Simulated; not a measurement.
# Mending a single-point calculation on Ir

System: Ir (1 atom in the cell).
Method of the first run: DFT, PBE, all-electron datasets made for the crystal.

Text and figures count atoms from 1; the logs count them from 0 in places.

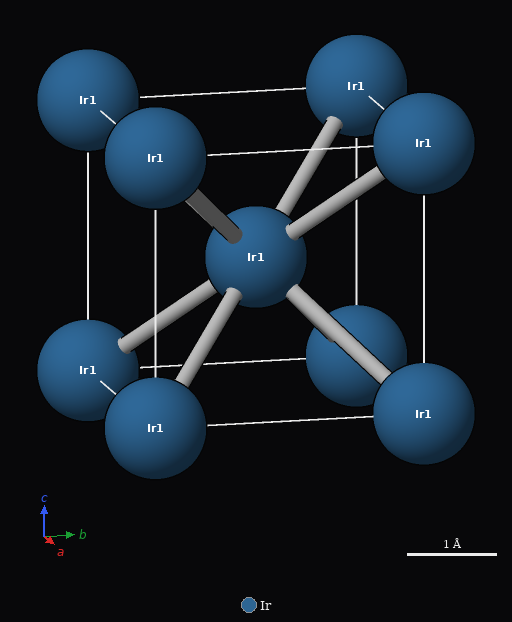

Fig. 1: The structure as given in the input (ball-and-stick view of the cell 2 times as large as that of the calculation, set on its symmetry axes, seen slightly off an axis; atoms are numbered from 1 in the order of the input).

## The input, the first run
```yaml
crystal:
  lattice:
    - [-1.555193935, 1.555193935, 1.555193935]
    - [1.555193935, -1.555193935, 1.555193935]
    - [1.555193935, 1.555193935, -1.555193935]
  atoms:
    - { symbol: Ir, position: [0.0, 0.0, 0.0] }
  symmetry: { detect: false }
kpoints:
  mp_grid: { grid: [17, 17, 17] }
scf:
  occupations: { method: fermi_dirac, width: 0.05 }
hamiltonian:
  xc: pbe
  pseudopotentials: { kind: all_electron, datasets: crystal }
output:
  forces: true
  stress: true
  eigenvalues: true
```

Command:
```bash
dft run input.yaml --threads 1 --pin off --max-ram 2048MiB --backend cpu --events-out ev --progress --plain --runs-dir out
```

Hardware: 1 thread of Arm Neoverse V2, 24 GiB of memory available, shared host.

## End of the output (the first run)
```
[...]
hamiltonian.pseudopotentials.datasets: crystal makes datasets for this crystal and solves the spheres of its atoms anew in each pass: cutoff 300.0 eV, the density's 1200.0 eV; recipe 1934abad739b.33, for an error of 0.50 meV an atom under PBE, 0.5 meV for the cell; an energy difference from a run of another recipe may be off by several times the error for the cell, under r2SCAN by more, where some 0.1 meV an atom stays at smaller errors; Ir in spheres of 1.344 Å, 17 of its electrons in bands
Engine: dft, aarch64-unknown-linux-gnu
Pseudopotentials: kind: all_electron
Pseudopotential: Ir, paw, valence charge 17, recommended cutoff 300 eV (normal), crystal/all_electron/pbe/scalar/gaussian/Ir, Koelling and Harmon's equation, gaussian nucleus
Functional definition: PBE
  parameter kappa = 0.804
  parameter beta = 0.06672455060314922
  exchange = pbe_x(kappa = kappa, mu = beta*pi^2/3)
  correlation = pbe_c(beta = beta)
Error: memory limit exceeded: the `scf loop` phase needs 2.07 GiB against the run's memory maximum of 2.00 GiB; largest carriers: site augmentations 1.40 GiB, unmodelled-tail allowance 0.28 GiB, ion tables 0.26 GiB, wavefunctions 0.08 GiB, plane-wave basis 0.04 GiB; this run sums exchange and correlation above basis.xc_grid: 1 (its plan line states the level, which a resume's fixed deck keeps): xc box scratch, where this phase holds it, is freed by typing basis.xc_grid: 1 where that is served, the dense box, on which forces and the stress change with where the atoms sit on the grid; above 1 it holds sets of fields, each of the dense FFT grid's size, one where xc_sum_sets_ram_shed is told, and more where that grid is small for the threads, which a lower --threads can ease, or where more sets divide its points along the first axis more evenly among the threads; basis.xc_grid: 2 can take less where it holds more than four sets; beside a kernel that the sum folds it holds no such fields, which stand under nonlocal-correlation fold; on files that bring a core charge a lower level frees more under converged xc re-evaluation or converged xc re-evaluation excess, where this phase holds it, and far more under ion tables or, behind the SCF, source scf tables, which hold that charge on the exchange–correlation grid, the cube of the level in points for each point of the dense grid (where the key is left out runs that use forces, runs that use the stress, dielectric runs by a finite field, finite-displacement phonons, runs of phonons.displacement_patterns under a GGA or a meta-GGA, phonons by method: dfpt, dielectric runs by the response, runs on support functions, runs on PAW files under a meta-GGA or a hybrid on one, runs at kind: all_electron or under a hybrid on a GGA, runs under a text's formulas of a gradient, and runs on PAW files that evaluate rPW86 or Becke's exchange or LYP's correlation can take a finer level, which can go by the root key accuracy; a number is taken as typed; a frozen pass over a finer state takes that state's level too); a lower level also moves a phonon response's frequencies, a U that a linear-response series measures and a field's Born charges, by the response (dielectric, § Limitations, in the input reference) or by a finite field; with basis.ecutrho_ratio left out a phonons.method: dfpt run under a GGA can take a denser grid at level 1, and more memory; under checkpoint.post_process_only, output.atomic_orbital_hamiltonian's pass stands at its saved state's level: that level is lowered only in the run that saves the state, and a lower --threads takes less chiefly on a dense grid that is small for the threads; wavefunction blocks cannot be spilled: a run that solves its atoms' spheres anew in each pass reads every wavefunction block at once
with nothing else changed it takes a maximum of at least 2.08 GiB, with nothing to spare, and 2.29 GiB leaves up to a tenth: --max-ram 2.29GiB where that set the maximum, else more of the term that did, and with no share typed, where 2.29 GiB is over 0.88 of the host's memory or its container's limit, a share of 0.88 or more that holds the maximum too (--max-ram-frac F), where one does; The budget is ten elevenths of this run's memory maximum, which was set by `override`, `--max-ram`. Only more of that lifts it, as far as the next of its terms, where there is one: `probe`, the memory found free on the host or within its container's limit (plus what this process already holds); `hard-limit-fraction`, `--max-ram-frac`'s share of the host's memory or its container's limit, at most the whole. Or run on fewer --threads (every phase holds memory for each worker), or reduce the deck (k-points, bands, cutoff, basis.xc_grid; a resume cannot: its deck is fixed); --dry-run prints the memory plan (there is none under scf.eigensolver.kind: dense, nor of a phonons: deck that is refused for the q-mesh of its integrals; under relax.cell it leaves out what runs after the relaxation; the manual's page Python interface lists what else it leaves out, under The engine at run.memory_plan())
```

Diagnose this run and give a change of the input that cures it.

Answer. Settings noted for this run: magnetization = null, crystal.symmetry = {"detect": false}. The program refused the input: “memory limit exceeded: the `scf loop` phase needs 2.07 GiB against the run's memory maximum of 2.00 GiB; largest carriers: site augmentations 1.40 GiB, unmodelled-tail allowance 0.28 GiB, ion tables 0.26 GiB, wavefunctions 0.08 GiB, plane-wave basis 0.04 GiB …”

A run of the same system that converges differs from this input as follows (lines with − go, lines with + come):
```diff
-  symmetry: { detect: false }
```

## Output, shortened to warnings, some set-up lines, iterations and results (the second run)
```
Basis set: ecut = 300 eV, 177 PW (Γ), exchange–correlation on 32×32×32 points (8 copies of the dense FFT grid, shifted against one another)
Symmetry: 48 space group operations
k-points: 165 of 4913
Initial density: superposition of atomic densities (neutral atoms: chi_scale 0, normalization atom)
[...]
SCF iter   1: F=—  HF=-485025.846610 eV  |F-HF|=—  |Δ(HF+E_count)|=         —  Δρ=1.05e-1  dr2=1.72e0  ethr=9.70e-3  ⟨swp⟩=2.5  Hψ=11436  notcnv=0
SCF iter   2: F=—  HF=-485025.362719 eV  |F-HF|=—  |Δ(HF+E_count)|=   4.84e-1  Δρ=1.35e-2  dr2=9.65e-3  ethr=5.70e-5  ⟨swp⟩=2.1  Hψ=9081  notcnv=0  defer=5
SCF iter   3: F=—  HF=-485025.351550 eV  |F-HF|=—  |Δ(HF+E_count)|=   1.12e-2  Δρ=5.88e-3  dr2=3.10e-3  ethr=5.67e-5  ⟨swp⟩=2.0  Hψ=3734  notcnv=0  defer=1
SCF iter   4: F=—  HF=-485025.350745 eV  |F-HF|=—  |Δ(HF+E_count)|=   8.05e-4  Δρ=8.97e-4  dr2=8.83e-5  ethr=1.83e-5  ⟨swp⟩=2.1  Hψ=4886  notcnv=0
SCF iter   5: F=—  HF=-485025.351027 eV  |F-HF|=—  |Δ(HF+E_count)|=   2.82e-4  Δρ=1.11e-4  dr2=4.09e-7  ethr=5.19e-7  ⟨swp⟩=2.2  Hψ=4718  notcnv=0
SCF iter   6: F=—  HF=-485025.350996 eV  |F-HF|=—  |Δ(HF+E_count)|=   3.15e-5  Δρ=2.24e-5  dr2=1.19e-8  ethr=2.40e-9  ⟨swp⟩=3.0  Hψ=4507  notcnv=0
SCF iter   7: F=-485025.350996 eV  HF=-485025.350996 eV  |F-HF|=0.00e0  |Δ(HF+E_count)|=   1.40e-8  Δρ=1.16e-6  dr2=3.20e-11  ethr=7.00e-11  ⟨swp⟩=2.9  Hψ=4150  notcnv=0
SCF 1 converged in 7 iterations: F = -485025.350999 eV  dr2 = 3.20e-11
  Residual-converged pass: ⟨swp⟩=2.2  Hψ=3131  notcnv=0  max |occ|·‖R‖ = 3.7e-6 eV (tolerance 3.7e-6 eV)  dr2=3.51e-11  dr2_onsite=9.02e-11  max |Δocc| = 1.8e-9
SCF converged after 7 iterations
Free energy (F): -485025.350999 eV
Harris-Foulkes:  -485025.350999 eV  (|F-HF|=0.00e0)
Internal energy: -485025.328500 eV  (E = F + TS)
E sigma→0 (E₀):  -485025.339749 eV
Entropy (-TS):   -0.022499 eV (-22.499 meV/atom)
Past the cutoff: the bands carry plane waves up to 1.75 times it, of which those up to 1.5 times it add -0.000209 eV an atom, each by itself; the spheres take 0.000191 eV an atom off the energy for waves past 1.75 times it
By the cutoff:   a pressure is off by up to 0.006 GPa (1.2 times the spheres' own share and the shells' term, over an atom's volume, and 0.004 GPa: a bound that held against runs at twice the plane waves)
Past the cutoffs: a stress includes 0.0007 GPa for waves and charges beyond them, in addition to the slope of what the spheres take
In the spheres:  the bands' charges fall short by 4.5e-9 e at most (sound up to 1e-3)
Fermi energy:    29.477777 eV
--- Per-component energies (eV) ---
  E_band       = -9.336963
  E_kinetic    = 261.097911
  E_local      = -831.347780  (includes V_loc(G=0)·N_el)
  E_nonlocal   = 138.645981
  E_hartree    = 473.463657
  E_xc         = -90.816912
  E_vxc        = -116.679439  (∫ρ·V_xc dr)
  E_paw        = -487282.445085  (= ΣΔE_a)
  E_vpaw       = -5148.583918  (= ΣTr[D̂ρ^β])
  E_ewald      = -2434.529340
  E_smearing   = -0.022499  (= −TS)
  E_closure    = 4740.603069  (closes the sum)
  Σ components = -485025.350999   (vs F -485025.350999, Δ=0.00e0)
  The terms above E_closure are by the made datasets' own strengths, without shells solved beside the bands.
--- Forces (eV/Å), atoms counted from 1 ---
  atom   1  Ir    -0.00000000     0.00000000    -0.00000000
  max |Σ_I F_I| component: 4.21e-32 eV/Å
--- Stress (GPa, compression-positive) ---
       -0.091344      -0.000000      -0.000000
       -0.000000      -0.091344      -0.000000
       -0.000000      -0.000000      -0.091344
  P = ⅓ Tr σ = -0.0913 GPa (-0.913 kbar)
```

## The two runs side by side

| quantity | the first run | the second run |
| --- | --- | --- |
| outcome | refused | converged |
| free energy per atom (eV) | – | −485025.3510 |
| pressure (GPa) | – | −0.09 |
| volume per atom (Å³) | – | 15.05 |
| largest force (eV/Å) | – | 0.000 |
| SCF iterations | – | 7 |
| irreducible k-points | – | 165 |
| plane waves at Γ | – | 177 |

Notes on the second run: Spin–orbit coupling is left out, which matters for Ir.
